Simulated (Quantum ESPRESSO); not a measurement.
# Run report: SnSe2, relaxation of cell and atoms (part 2 of 3)

SnSe2 (3 atoms in the cell); Kohn-Sham DFT of a periodic cell, LDA, PseudoDojo 0.4.1 SR LDA standard, no spin polarisation (Quantum ESPRESSO 7.5); cutoff 1170.09 eV, 8×8×5 k-mesh, fermi-dirac of 0.05 eV. The structure was built on a prototype by a generator; it need not be a known phase.

Geometry of the input (Å; fractional positions):
```
3.8110  0.0000  0.0000
-1.9055  3.3004  0.0000
0.0000  0.0000  6.1370
Sn 0.0000  0.0000  0.0000
Se 0.3333  0.6667  0.2500
Se 0.6667  0.3333  0.7500
```

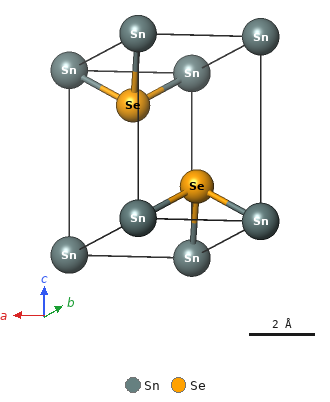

Fig. 1: The structure as given in the input (ball-and-stick view of the cell of the calculation, seen at an oblique angle). An atom can appear more than once, as a periodic image.

Log, continued
```
   -38.7441 -38.7440 -38.7436 -38.7435 -38.6945 -38.6945 -38.6941 -38.6939
   -38.6760 -38.6759 -12.9471 -12.8735 -12.8596 -12.8216 -12.8189  -4.5382
    -3.5009   1.3412   4.0262   5.2858   5.7933   7.4808   8.0487   9.5316
    12.0500  13.6663  13.8240  15.0672  17.5154  18.2632  19.5084  20.4825

          k = 0.0000 0.4330 0.1242 (  7012 PWs)   bands (ev):

   -38.7441 -38.7440 -38.7436 -38.7435 -38.6945 -38.6944 -38.6941 -38.6939
   -38.6760 -38.6759 -12.9472 -12.8735 -12.8596 -12.8216 -12.8188  -4.4969
    -3.5502   1.2420   4.1290   5.5922   5.8578   7.3094   7.8895   9.1480
    12.2871  13.9895  14.2864  15.1295  16.7558  18.0334  19.2190  19.2883

          k = 0.0000 0.4330 0.2484 (  7006 PWs)   bands (ev):

   -38.7441 -38.7440 -38.7436 -38.7435 -38.6944 -38.6943 -38.6942 -38.6940
   -38.6760 -38.6759 -12.9473 -12.8736 -12.8597 -12.8216 -12.8188  -4.4179
    -3.6506   1.2394   3.8774   5.9529   6.2558   7.1487   7.6853   9.0428
    12.6149  13.8011  14.3762  14.4216  17.4370  18.3539  18.7587  19.1708

          k = 0.0000-0.5774 0.0000 (  7016 PWs)   bands (ev):

   -38.7441 -38.7440 -38.7435 -38.7435 -38.6945 -38.6945 -38.6941 -38.6939
   -38.6760 -38.6759 -12.9567 -12.8725 -12.8626 -12.8158 -12.8133  -4.1084
    -3.5623   0.9625   3.7889   5.3426   5.6123   7.0225   7.9902   9.3423
    11.9249  13.6065  13.6364  15.4082  18.0833  18.9127  20.2928  20.9293

          k = 0.0000-0.5774 0.1242 (  7016 PWs)   bands (ev):

   -38.7441 -38.7440 -38.7435 -38.7435 -38.6945 -38.6944 -38.6941 -38.6939
   -38.6760 -38.6759 -12.9568 -12.8726 -12.8626 -12.8158 -12.8133  -4.0785
    -3.5848   0.9144   3.6092   5.5945   5.6664   7.3462   7.8502   9.0480
    12.0784  13.8505  13.9161  14.5027  17.6568  19.2479  20.1232  20.7806

          k = 0.0000-0.5774 0.2484 (  6998 PWs)   bands (ev):

   -38.7441 -38.7440 -38.7435 -38.7435 -38.6944 -38.6943 -38.6942 -38.6941
   -38.6759 -38.6759 -12.9569 -12.8726 -12.8626 -12.8158 -12.8132  -4.0219
    -3.6297   0.8425   3.3639   5.7660   6.1424   7.4986   7.6222   8.9401
    12.3773  13.1294  14.1294  14.4157  17.6376  19.1944  19.8464  19.9618

          k = 0.1250 0.2165 0.0000 (  7015 PWs)   bands (ev):

   -38.7441 -38.7440 -38.7439 -38.7438 -38.6945 -38.6944 -38.6940 -38.6938
   -38.6762 -38.6760 -12.9153 -12.8847 -12.8470 -12.8412 -12.8314  -5.3101
    -3.7293   2.0636   5.2260   5.5460   7.3054   7.4407   8.2940  10.5613
    12.6287  12.6940  13.6408  15.2785  15.7584  17.8253  18.0820  18.4515

          k = 0.1250 0.2165 0.1242 (  7028 PWs)   bands (ev):

   -38.7441 -38.7440 -38.7439 -38.7438 -38.6944 -38.6944 -38.6940 -38.6939
   -38.6762 -38.6760 -12.9153 -12.8847 -12.8470 -12.8412 -12.8314  -5.2590
    -3.8267   2.1899   5.2935   5.6625   7.0308   7.4427   8.1203  10.4928
    12.5723  12.9660  13.8073  15.0870  16.2195  16.9955  18.2139  18.7616

          k = 0.1250 0.2165 0.2484 (  7019 PWs)   bands (ev):

   -38.7441 -38.7440 -38.7439 -38.7438 -38.6943 -38.6943 -38.6941 -38.6940
   -38.6761 -38.6761 -12.9154 -12.8847 -12.8471 -12.8412 -12.8314  -5.1614
    -3.9962   2.3971   5.4233   5.9383   6.6756   7.3178   7.7382  10.4604
    12.4517  13.5952  13.9710  14.8433  16.3422  17.2437  17.7423  18.7908

          k = 0.1250 0.3608 0.0000 (  7001 PWs)   bands (ev):

   -38.7440 -38.7440 -38.7437 -38.7436 -38.6945 -38.6944 -38.6941 -38.6938
   -38.6761 -38.6759 -12.9332 -12.8813 -12.8530 -12.8339 -12.8193  -4.7634
    -3.5193   1.6135   4.3606   4.9897   6.2170   7.2184   7.9761  10.0874
    12.9803  13.4198  14.2899  14.7221  15.9227  18.1882  19.1762  19.2368

          k = 0.1250 0.3608 0.1242 (  7004 PWs)   bands (ev):

   -38.7440 -38.7440 -38.7437 -38.7436 -38.6945 -38.6944 -38.6941 -38.6939
   -38.6761 -38.6760 -12.9333 -12.8813 -12.8531 -12.8339 -12.8192  -4.7178
    -3.5871   1.5753   4.5699   5.0142   6.3877   6.8159   8.0308   9.9174
    13.0379  13.4210  14.8784  15.0360  15.6778  17.6669  17.9533  19.8391

          k = 0.1250 0.3608 0.2484 (  7013 PWs)   bands (ev):

   -38.7440 -38.7440 -38.7437 -38.7436 -38.6943 -38.6943 -38.6942 -38.6940
   -38.6760 -38.6760 -12.9334 -12.8813 -12.8531 -12.8339 -12.8192  -4.6311
    -3.7131   1.6164   4.3867   5.3249   6.3323   7.0019   7.7733   9.9428
    13.1166  13.5739  14.3605  15.0007  16.2555  17.3664  17.8115  19.5373

          k = 0.1250 0.5052 0.0000 (  7015 PWs)   bands (ev):

   -38.7440 -38.7439 -38.7435 -38.7435 -38.6946 -38.6944 -38.6941 -38.6938
   -38.6760 -38.6759 -12.9469 -12.8807 -12.8573 -12.8226 -12.8139  -4.1622
    -3.5000   1.0046   3.9702   5.1300   5.4776   7.0475   7.4307   9.6966
    12.9126  13.3200  14.3998  15.2823  17.3805  18.4459  19.8575  20.6022

          k = 0.1250 0.5052 0.1242 (  7012 PWs)   bands (ev):

   -38.7440 -38.7439 -38.7435 -38.7435 -38.6945 -38.6944 -38.6941 -38.6939
   -38.6760 -38.6759 -12.9469 -12.8807 -12.8574 -12.8226 -12.8138  -4.1310
    -3.5263   0.9509   3.9104   4.9770   5.8481   6.9057   7.6621   9.6030
    12.8594  13.5834  14.4872  14.8457  17.2392  18.2731  18.8141  20.6841

          k = 0.1250 0.5052 0.2484 (  7013 PWs)   bands (ev):

   -38.7440 -38.7439 -38.7435 -38.7435 -38.6944 -38.6943 -38.6942 -38.6941
   -38.6759 -38.6759 -12.9470 -12.8807 -12.8574 -12.8226 -12.8138  -4.0701
    -3.5842   0.9282   3.6391   5.0289   5.9078   7.3395   7.8337   9.5409
    13.0204  13.4544  13.9383  14.6275  16.8249  18.6755  18.8664  19.6662

          k = 0.2500 0.4330 0.0000 (  7017 PWs)   bands (ev):

   -38.7439 -38.7439 -38.7436 -38.7436 -38.6946 -38.6943 -38.6942 -38.6938
   -38.6760 -38.6759 -12.9331 -12.8928 -12.8483 -12.8336 -12.8140  -4.2071
    -3.4467   1.0528   4.2215   4.6948   5.7869   6.3743   7.4664   9.8420
    14.0055  14.3887  14.6094  14.9953  15.6724  17.9623  19.8592  20.0086

          k = 0.2500 0.4330 0.1242 (  7001 PWs)   bands (ev):

   -38.7439 -38.7439 -38.7436 -38.7436 -38.6945 -38.6943 -38.6942 -38.6939
   -38.6760 -38.6759 -12.9331 -12.8928 -12.8483 -12.8336 -12.8139  -4.1732
    -3.4830   1.0586   4.0354   4.7389   5.5957   6.6150   7.7647  10.0993
    13.1698  14.1733  14.9181  15.1155  15.6695  17.9428  18.6972  20.0434

          k = 0.2500 0.4330 0.2484 (  7020 PWs)   bands (ev):

   -38.7439 -38.7439 -38.7436 -38.7436 -38.6944 -38.6943 -38.6942 -38.6941
   -38.6759 -38.6759 -12.9332 -12.8929 -12.8484 -12.8336 -12.8139  -4.1088
    -3.5514   1.0680   3.9006   4.5768   5.3853   7.3209   7.9506  10.4435
    12.6734  13.6880  14.3801  15.4544  16.1822  17.2710  17.7113  19.9570

          k = 0.2500 0.5774 0.0000 (  6996 PWs)   bands (ev):

   -38.7439 -38.7438 -38.7436 -38.7436 -38.6947 -38.6943 -38.6942 -38.6938
   -38.6759 -38.6759 -12.9298 -12.9008 -12.8459 -12.8298 -12.8160  -3.8119
    -3.5463   0.7508   4.3115   4.6609   5.2150   6.6153   6.9310   9.6129
    14.3070  14.4885  15.1146  15.3058  16.8007  17.4122  19.5321  19.7396

          k = 0.2500 0.5774 0.1242 (  7019 PWs)   bands (ev):

   -38.7439 -38.7438 -38.7436 -38.7436 -38.6946 -38.6943 -38.6942 -38.6939
   -38.6759 -38.6759 -12.9299 -12.9008 -12.8459 -12.8298 -12.8159  -3.7946
    -3.5547   0.7639   4.1189   4.4520   5.1329   6.9317   7.3581   9.9247
    13.5802  14.2478  14.8883  15.1224  17.0207  17.6552  19.0395  19.6404

          k = 0.2500 0.5774 0.2484 (  7011 PWs)   bands (ev):

   -38.7438 -38.7438 -38.7436 -38.7436 -38.6944 -38.6943 -38.6942 -38.6941
   -38.6759 -38.6759 -12.9300 -12.9009 -12.8459 -12.8298 -12.8159  -3.7624
    -3.5723   0.7854   3.8684   4.2370   4.9257   7.6279   7.9059  10.4180
    12.9425  13.1736  14.4198  15.6391  16.5853  17.9420  18.2479  19.4544

          k = 0.0000 0.1443-0.1242 (  7029 PWs)   bands (ev):

   -38.7441 -38.7441 -38.7440 -38.7440 -38.6944 -38.6944 -38.6939 -38.6939
   -38.6763 -38.6761 -12.9033 -12.8898 -12.8466 -12.8417 -12.8374  -5.5588
    -4.0087   2.3583   6.0891   6.9835   7.0068   7.9726   8.2103  10.5186
    11.7181  12.8141  12.9454  15.5624  16.6520  17.5416  17.5884  18.1105

          k = 0.0000 0.1443-0.2484 (  7037 PWs)   bands (ev):

   -38.7441 -38.7441 -38.7440 -38.7440 -38.6943 -38.6942 -38.6940 -38.6940
   -38.6762 -38.6761 -12.9034 -12.8898 -12.8466 -12.8417 -12.8374  -5.4577
    -4.1963   2.7684   6.0532   6.8459   7.0709   7.3971   8.1220  10.6294
    11.8456  12.9317  13.1005  15.3841  16.3741  17.1954  17.8606  18.7714

          k = 0.0000 0.2887-0.1242 (  7029 PWs)   bands (ev):

   -38.7441 -38.7440 -38.7438 -38.7438 -38.6944 -38.6944 -38.6940 -38.6939
   -38.6761 -38.6760 -12.9245 -12.8790 -12.8521 -12.8322 -12.8321  -5.1172
    -3.7555   2.1273   4.5244   5.9232   6.3251   8.0695   8.1292  10.2979
    12.0568  13.5091  13.5169  14.5852  16.7742  17.7612  18.4446  19.1771

          k = 0.0000 0.2887-0.2484 (  7028 PWs)   bands (ev):

   -38.7441 -38.7440 -38.7438 -38.7438 -38.6943 -38.6942 -38.6941 -38.6941
   -38.6761 -38.6760 -12.9246 -12.8791 -12.8521 -12.8322 -12.8320  -5.0216
    -3.9137   2.2267   4.7012   6.2292   6.4208   7.3140   7.9410  10.0537
    12.4548  13.7260  13.7343  14.8074  16.6937  17.6704  18.2986  19.2883

          k = 0.0000 0.4330-0.1242 (  7012 PWs)   bands (ev):

   -38.7441 -38.7440 -38.7436 -38.7436 -38.6944 -38.6944 -38.6941 -38.6939
   -38.6760 -38.6759 -12.9472 -12.8735 -12.8596 -12.8216 -12.8188  -4.4965
    -3.5588   1.3993   3.7478   5.4623   5.8352   7.8533   7.9467   9.4481
    12.1279  13.5331  13.8200  14.3303  17.9447  19.1096  19.6129  19.9214

          k = 0.0000 0.4330-0.2484 (  7006 PWs)   bands (ev):

   -38.7441 -38.7440 -38.7436 -38.7435 -38.6943 -38.6943 -38.6942 -38.6941
   -38.6760 -38.6760 -12.9473 -12.8735 -12.8597 -12.8216 -12.8188  -4.4172
    -3.6562   1.3331   3.6812   5.9361   6.0140   7.5452   7.7216   9.3760
    12.3094  13.2280  14.2535  14.4156  18.1677  18.5979  19.1868  19.5406

          k =-0.1250 0.3608-0.1242 (  7004 PWs)   bands (ev):

   -38.7440 -38.7440 -38.7437 -38.7437 -38.6945 -38.6944 -38.6941 -38.6939
   -38.6761 -38.6760 -12.9333 -12.8813 -12.8530 -12.8339 -12.8192  -4.7181
    -3.5909   1.6800   4.1212   5.3365   5.9799   7.3128   8.0525  10.2676
    12.6032  13.6047  13.7998  14.7563  16.3585  18.0460  18.9372  20.1618

          k =-0.1250 0.3608-0.2484 (  7013 PWs)   bands (ev):

   -38.7440 -38.7440 -38.7437 -38.7437 -38.6943 -38.6943 -38.6942 -38.6941
   -38.6760 -38.6760 -12.9334 -12.8813 -12.8531 -12.8339 -12.8192  -4.6311
    -3.7154   1.6808   4.1570   5.5262   6.0298   7.3235   7.7546  10.2394
    12.6061  13.6898  14.0405  14.7027  17.0537  17.3093  18.2022  19.1406

          k =-0.1250 0.5052-0.1242 (  7012 PWs)   bands (ev):

   -38.7440 -38.7439 -38.7435 -38.7435 -38.6945 -38.6944 -38.6942 -38.6939
   -38.6760 -38.6759 -12.9469 -12.8807 -12.8573 -12.8226 -12.8138  -4.1292
    -3.5327   1.0138   3.7095   5.1982   5.5390   7.2404   7.6186   9.7457
    12.7959  13.5348  14.0123  14.6641  17.6686  18.9932  19.2058  20.0337

          k =-0.1250 0.5052-0.2484 (  7013 PWs)   bands (ev):

   -38.7440 -38.7439 -38.7435 -38.7435 -38.6944 -38.6943 -38.6942 -38.6941
   -38.6759 -38.6759 -12.9470 -12.8807 -12.8574 -12.8226 -12.8138  -4.0684
    -3.5888   0.9671   3.5355   5.1161   5.7853   7.4119   7.8787   9.7284
    12.6322  13.4509  13.9636  14.4895  17.3244  18.4899  19.0291  19.6283

     the Fermi energy is     8.6371 ev

!    total energy              =    -641.95218581 Ry
     estimated scf accuracy    <          2.6E-11 Ry
     smearing contrib. (-TS)   =      -0.00000646 Ry
     internal energy E=F+TS    =    -641.95217935 Ry

     The total energy is F=E-TS. E is the sum of the following terms:
     one-electron contribution =    -353.11812391 Ry
     hartree contribution      =     191.66459111 Ry
     xc contribution           =    -138.93866742 Ry
     ewald contribution        =    -341.55997912 Ry

     convergence has been achieved in   9 iterations

     Forces acting on atoms (cartesian axes, Ry/au):

     atom    1 type  1   force =    -0.00000000    0.00000000    0.00000000
     atom    2 type  2   force =    -0.00000000   -0.00000000    0.01675201
     atom    3 type  2   force =    -0.00000000   -0.00000000   -0.01675201

     Total force =     0.023691     Total SCF correction =     0.000008

     Computing stress (Cartesian axis) and pressure

          total   stress  (Ry/bohr**3)                   (kbar)     P=        6.50
   0.00001313   0.00000000   0.00000000            1.93        0.00        0.00
   0.00000000   0.00001313   0.00000000            0.00        1.93        0.00
   0.00000000   0.00000000   0.00010625            0.00        0.00       15.63

     BFGS Geometry Optimization
     Energy error            =      7.1E-04 Ry
     Gradient error          =      1.7E-02 Ry/Bohr
     Cell gradient error     =      1.6E+01 kbar

     number of scf cycles    =   1
     number of bfgs steps    =   0

     enthalpy           new  =    -641.9521858101 Ry

     new trust radius        =       0.0167520147 bohr
     new conv_thr            =       0.0000000006 Ry

     new unit-cell volume =    522.63482 a.u.^3 (    77.44649 Ang^3 )
     density =      5.93173 g/cm^3

CELL_PARAMETERS (angstrom)
   3.812250776   0.000000000   0.000000000
  -1.906125388   3.301506017   0.000000000
   0.000000000   0.000000000   6.153301392

ATOMIC_POSITIONS (crystal)
Sn              -0.0000000000        0.0000000000        0.0000000000
Se               0.3333333333        0.6666666667        0.2514444817
Se               0.6666666667        0.3333333333        0.7485555183

     NEW-OLD atomic charge density approx. for the potential
     New effective cutoffs (rho, wfc):  343.41   85.94

     Self-consistent Calculation

     iteration #  1     ecut=    86.00 Ry     beta= 0.50
     Davidson diagonalization with overlap
     ethr =  1.00E-06,  avg # of iterations =  6.0

     Threshold (ethr) on eigenvalues was too large:
     Diagonalizing with lowered threshold

     Davidson diagonalization with overlap
     ethr =  3.43E-08,  avg # of iterations =  2.0

     total energy              =    -641.95276671 Ry
     estimated scf accuracy    <       0.00001505 Ry

[... 86 further cycles ...]
     iteration #  2     ecut=    86.00 Ry     beta= 0.50
     Davidson diagonalization with overlap
     ethr =  1.40E-04,  avg # of iterations =  2.0

     total energy              =    -641.95104625 Ry
     estimated scf accuracy    <       0.01593161 Ry

     iteration #  3     ecut=    86.00 Ry     beta= 0.50
     Davidson diagonalization with overlap
     ethr =  3.46E-05,  avg # of iterations =  2.1

     total energy              =    -641.95426867 Ry
     estimated scf accuracy    <       0.00273465 Ry

     iteration #  4     ecut=    86.00 Ry     beta= 0.50
     Davidson diagonalization with overlap
     ethr =  5.94E-06,  avg # of iterations =  1.7

     total energy              =    -641.95459443 Ry
     estimated scf accuracy    <       0.00017948 Ry

     iteration #  5     ecut=    86.00 Ry     beta= 0.50
     Davidson diagonalization with overlap
     ethr =  3.90E-07,  avg # of iterations =  2.1

     total energy              =    -641.95460904 Ry
     estimated scf accuracy    <       0.00000579 Ry

     iteration #  6     ecut=    86.00 Ry     beta= 0.50
     Davidson diagonalization with overlap
     ethr =  1.26E-08,  avg # of iterations =  2.3

     total energy              =    -641.95460997 Ry
     estimated scf accuracy    <       0.00000050 Ry

     iteration #  7     ecut=    86.00 Ry     beta= 0.50
     Davidson diagonalization with overlap
     ethr =  1.09E-09,  avg # of iterations =  2.0

     total energy              =    -641.95461007 Ry
     estimated scf accuracy    <       0.00000002 Ry

     iteration #  8     ecut=    86.00 Ry     beta= 0.50
     Davidson diagonalization with overlap
     ethr =  3.69E-11,  avg # of iterations =  3.5

     total energy              =    -641.95461008 Ry
     estimated scf accuracy    <          1.8E-09 Ry

     iteration #  9     ecut=    86.00 Ry     beta= 0.50
     Davidson diagonalization with overlap
     ethr =  3.87E-12,  avg # of iterations =  2.1

     total energy              =    -641.95461008 Ry
     estimated scf accuracy    <          3.9E-11 Ry

     iteration # 10     ecut=    86.00 Ry     beta= 0.50
     Davidson diagonalization with overlap
     ethr =  1.00E-13,  avg # of iterations =  3.7

     total energy              =    -641.95461008 Ry
     estimated scf accuracy    <          1.2E-11 Ry

     iteration # 11     ecut=    86.00 Ry     beta= 0.50
     Davidson diagonalization with overlap
     ethr =  1.00E-13,  avg # of iterations =  1.1

     End of self-consistent calculation

          k = 0.0000 0.0000 0.0000 (  6789 PWs)   bands (ev):
```

The LDA cell relaxation behind this (3 atoms in its input) needed 17 min on one thread of Intel Xeon 6975P-C (Granite Rapids). Command: `OMP_NUM_THREADS=1 pw.x -in pw.in > pw.out`. The host was shared, so the time is rough.
